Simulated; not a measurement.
**What a change does: single-point calculation on Pa**

System: Pa (1 atom in the cell).
Method of the first run: DFT PBE, scalar-relativistic, plane waves, PAW, no spin polarisation.

The structure was made by a generator; it need not be a known phase. Text and figures count atoms from 1; the logs count them from 0 in places.

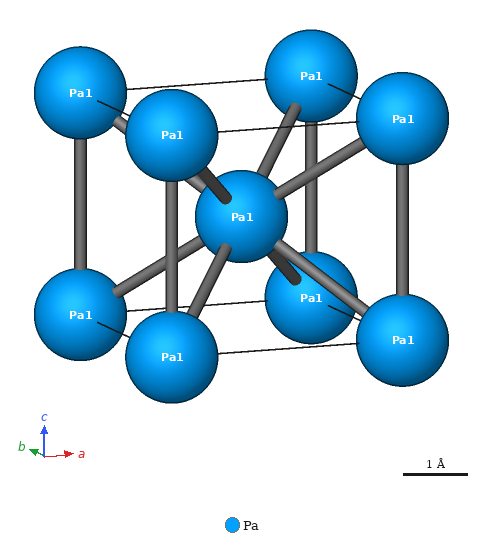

Fig. 1: The input geometry (ball-and-stick view of the cell 2 times as large as that of the calculation, set on its symmetry axes, seen slightly off an axis; atoms are numbered from 1 in the order of the input). Near neighbours in the crystal (not all of them lie inside the picture): Pa has 10 Pa at 3.31 to 3.58 Å.

Input, the first run:
```yaml
crystal:
  lattice:
    - [-1.9673239784, 1.9673239784, 1.78785]
    - [1.9673239784, -1.9673239784, 1.78785]
    - [1.9673239784, 1.9673239784, -1.78785]
  atoms:
    - { symbol: Pa, position: [0.0, 0.0, 0.0] }
basis:
  ecutwfc: 420
kpoints:
  mp_grid: { grid: [18, 18, 18] }
hamiltonian:
  xc: pbe
scf:
  occupations: { method: gaussian, width: 0.15 }
output:
  forces: true
  stress: true
  eigenvalues: true
```

Launched with:
```bash
dft run input.yaml --threads 2 --pin off --max-ram 5120MiB --backend cpu --events-out ev --progress --plain --runs-dir out
```

Hardware: 2 threads of Intel Xeon (Sapphire Rapids), 176 GiB of memory available, shared host.

Output, shortened to warnings, some set-up lines, iterations and results (the first run):
```
Basis set: ecut = 420 eV, 537 PW (Γ), exchange–correlation on 48×48×48 points (8 copies of the dense FFT grid, shifted against one another)
Symmetry: 16 space group operations
k-points: 480 of 5832
Initial density: superposition of atomic densities (neutral atoms: chi_scale 0, normalization atom), corrected by the library's trained network
[...]
SCF iter   1: F=—  HF=-13647.642773 eV  |F-HF|=—  |Δ(HF+E_count)|=         —  Δρ=9.92e-3  dr2=6.92e-3  ethr=1.77e-3  ⟨swp⟩=5.7  Hψ=41676  notcnv=0
SCF iter   2: F=—  HF=-13647.647094 eV  |F-HF|=—  |Δ(HF+E_count)|=   4.32e-3  Δρ=5.78e-3  dr2=2.51e-3  ethr=5.32e-5  ⟨swp⟩=1.1  Hψ=11611  notcnv=0
SCF iter   3: F=—  HF=-13647.649265 eV  |F-HF|=—  |Δ(HF+E_count)|=   2.17e-3  Δρ=5.38e-4  dr2=5.19e-5  ethr=1.93e-5  ⟨swp⟩=2.0  Hψ=9351  notcnv=0
SCF iter   4: F=—  HF=-13647.649286 eV  |F-HF|=—  |Δ(HF+E_count)|=   2.03e-5  Δρ=1.67e-4  dr2=8.74e-6  ethr=3.99e-7  ⟨swp⟩=1.5  Hψ=7730  notcnv=0
SCF iter   5: F=—  HF=-13647.649285 eV  |F-HF|=—  |Δ(HF+E_count)|=   6.29e-7  Δρ=3.06e-5  dr2=1.43e-7  ethr=6.72e-8  ⟨swp⟩=2.1  Hψ=9173  notcnv=0
SCF iter   6: F=-13647.649285 eV  HF=-13647.649285 eV  |F-HF|=6.39e-9  |Δ(HF+E_count)|=   2.10e-8  Δρ=1.00e-5  dr2=1.61e-8  ethr=7.69e-10  ⟨swp⟩=7.6  Hψ=31380  notcnv=0
SCF 1 converged in 6 iterations: F = -13647.649285 eV  dr2 = 1.61e-8
SCF converged after 6 iterations
Free energy (F): -13647.649285 eV
Harris-Foulkes:  -13647.649285 eV  (|F-HF|=6.39e-9)
Internal energy: -13647.616256 eV  (E = F + TS)
E sigma→0 (E₀):  -13647.632771 eV
Entropy (-TS):   -0.033029 eV (-33.029 meV/atom)
Fermi energy:    17.959733 eV
--- Per-component energies (eV) ---
  E_band       = 34.624211
  E_kinetic    = 247.815777
  E_local      = -332.648480  (includes V_loc(G=0)·N_el)
  E_nonlocal   = 189.347928
  E_hartree    = 104.275869
  E_xc         = -235.012743
  E_vxc        = -178.319242  (∫ρ·V_xc dr)
  E_paw        = -12459.818253  (= ΣΔE_a)
  E_vpaw       = -100.123940  (= ΣTr[D̂ρ^β])
  E_aug_tail   = 0.000004  (compensation charges beyond the density's cutoff)
  E_ewald      = -1161.576359
  E_smearing   = -0.033029  (= −TS)
  E_closure    = -0.000000  (closes the sum)
  Σ components = -13647.649285   (vs F -13647.649285, Δ=0.00e0)
--- Forces (eV/Å), atoms counted from 1 ---
  atom   1  Pa    -0.00000000     0.00000000    -0.00000000
  max |Σ_I F_I| component: 9.86e-32 eV/Å
--- Stress (GPa, compression-positive) ---
       -4.495321       0.000000       0.000000
        0.000000      -4.495321       0.000000
       -0.000000      -0.000000     -15.449690
  P = ⅓ Tr σ = -8.1468 GPa (-81.468 kbar)
```

For the second run the input was changed thus:
```diff
+  hubbard: { sites: [{ species: Pa, l: f, u_eff: 5.0 }], double_counting: fll }
+  mixing: { algorithm: msr1, beta: 0.1 }
```

What does this change do to the results?

The total energies belong to different models, so their difference says nothing on which is more stable or more accurate. The pressure goes from −8.15 to 1.46 GPa. The SCF takes 10 iterations against 6. On the same kind of shared host the second run took about 4.8 times as long. The two runs start from different initial densities, which also moves the count.

Output, shortened to warnings, some set-up lines, iterations and results (the second run):
```
Basis set: ecut = 420 eV, 537 PW (Γ), exchange–correlation on 48×48×48 points (8 copies of the dense FFT grid, shifted against one another)
Symmetry: 16 space group operations
k-points: 480 of 5832
Initial density: superposition of atomic densities (chi_scale 0.1, normalization cell)
[...]
SCF iter   1: F=—  HF=-13646.316744 eV  |F-HF|=—  |Δ(HF+E_count)|=         —  Δρ=1.11e-1  dr2=4.11e0  ethr=3.10e-3  ⟨swp⟩=4.6  Hψ=25947  notcnv=0
SCF iter   2: F=—  HF=-13646.086866 eV  |F-HF|=—  |Δ(HF+E_count)|=   2.30e-1  Δρ=1.02e-1  dr2=3.42e0  ethr=3.10e-3  ⟨swp⟩=2.0  Hψ=11065  notcnv=0  defer=110
SCF iter   3: F=—  HF=-13644.788271 eV  |F-HF|=—  |Δ(HF+E_count)|=    1.30e0  Δρ=1.88e-2  dr2=8.44e-2  ethr=3.10e-3  ⟨swp⟩=5.0  Hψ=17211  notcnv=0  defer=115
SCF iter   4: F=—  HF=-13644.844501 eV  |F-HF|=—  |Δ(HF+E_count)|=   5.62e-2  Δρ=7.59e-3  dr2=1.15e-2  ethr=6.49e-4  ⟨swp⟩=3.2  Hψ=13073  notcnv=0  defer=86
SCF iter   5: F=—  HF=-13644.855312 eV  |F-HF|=—  |Δ(HF+E_count)|=   1.08e-2  Δρ=1.23e-3  dr2=2.65e-4  ethr=8.87e-5  ⟨swp⟩=2.9  Hψ=11541  notcnv=0  defer=63
SCF iter   6: F=—  HF=-13644.855878 eV  |F-HF|=—  |Δ(HF+E_count)|=   5.66e-4  Δρ=2.24e-4  dr2=1.17e-5  ethr=2.03e-6  ⟨swp⟩=2.5  Hψ=9173  notcnv=0  defer=50
SCF iter   7: F=—  HF=-13644.855892 eV  |F-HF|=—  |Δ(HF+E_count)|=   1.35e-5  Δρ=4.69e-5  dr2=8.30e-7  ethr=9.02e-8  ⟨swp⟩=2.8  Hψ=8995  notcnv=0  defer=37
SCF iter   8: F=-13644.855892 eV  HF=-13644.855892 eV  |F-HF|=3.96e-9  |Δ(HF+E_count)|=   3.27e-8  Δρ=8.98e-6  dr2=2.03e-8  ethr=7.69e-10  ⟨swp⟩=8.5  Hψ=34702  notcnv=0
SCF iter   1: F=—  HF=-13644.855892 eV  |F-HF|=—  |Δ(HF+E_count)|=         —  Δρ=8.91e-6  dr2=2.00e-8  ethr=2.01e-8  ⟨swp⟩=3.2  Hψ=63958  notcnv=0
SCF iter   2: F=-13644.855892 eV  HF=-13644.855892 eV  |F-HF|=3.24e-9  |Δ(HF+E_count)|=   1.62e-8  Δρ=8.26e-6  dr2=1.71e-8  ethr=1.54e-10  ⟨swp⟩=5.7  Hψ=25424  notcnv=0
SCF 2 converged in 2 iterations: F = -13644.855892 eV  dr2 = 1.71e-8
SCF converged after 10 iterations (8 of them on 11 bands)
Free energy (F): -13644.855892 eV
Harris-Foulkes:  -13644.855892 eV  (|F-HF|=3.24e-9)
Internal energy: -13644.837283 eV  (E = F + TS)
E sigma→0 (E₀):  -13644.846587 eV
Entropy (-TS):   -0.018609 eV (-18.609 meV/atom)
Fermi energy:    18.636000 eV
--- Per-component energies (eV) ---
  E_band       = 29.645559
  E_kinetic    = 249.302268
  E_local      = -312.926411  (includes V_loc(G=0)·N_el)
  E_nonlocal   = 171.997830
  E_hartree    = 95.370814
  E_xc         = -239.796586
  E_vxc        = -184.101716  (∫ρ·V_xc dr)
  E_hubbard    = 2.096126  (on-site DFT+U / exact-exchange correction)
  E_vhub       = 1.886823  (the Hubbard potential's part of the band-sum identity)
  E_paw        = -12449.304967  (= ΣΔE_a)
  E_vpaw       = -87.256444  (= ΣTr[D̂ρ^β])
  E_aug_tail   = 0.000003  (compensation charges beyond the density's cutoff)
  E_ewald      = -1161.576359
  E_smearing   = -0.018609  (= −TS)
  E_closure    = -0.000000  (closes the sum)
  Σ components = -13644.855892   (vs F -13644.855892, Δ=0.00e0)
--- Forces (eV/Å), atoms counted from 1 ---
  atom   1  Pa     0.00000000    -0.00000000    -0.00000000
  max |Σ_I F_I| component: 2.37e-30 eV/Å
--- Stress (GPa, compression-positive) ---
        2.394167      -0.000000       0.000000
       -0.000000       2.394167       0.000000
        0.000000       0.000000      -0.416227
  P = ⅓ Tr σ = 1.4574 GPa (14.574 kbar)
Occupation matrices written to [file]
```

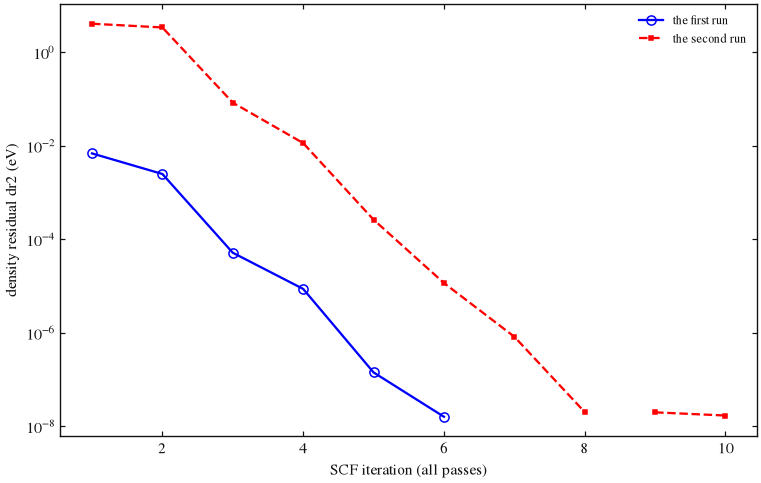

Fig. 2: Convergence of the two runs: density residual dr2 against the SCF iteration. A break in a curve parts two SCF passes. The first run takes 6 iterations in all, and the second run takes 10.

The two runs side by side:

```tsv
quantity	the first run	the second run
outcome	converged	converged
free energy per atom (eV)	−13647.6493	−13644.8559
energy per atom, smearing taken to zero (eV)	−13647.6328	−13644.8466
gap on the mesh (eV)	0.00	0.00
pressure (GPa)	−8.15	1.46
largest force (eV/Å)	0.000	0.000
SCF iterations	6	10
irreducible k-points	480	480
plane waves at Γ	537	537
wall time (shared host)	3.8 s	18 s
```

For both runs: Spin–orbit coupling is left out, which matters for Pa.
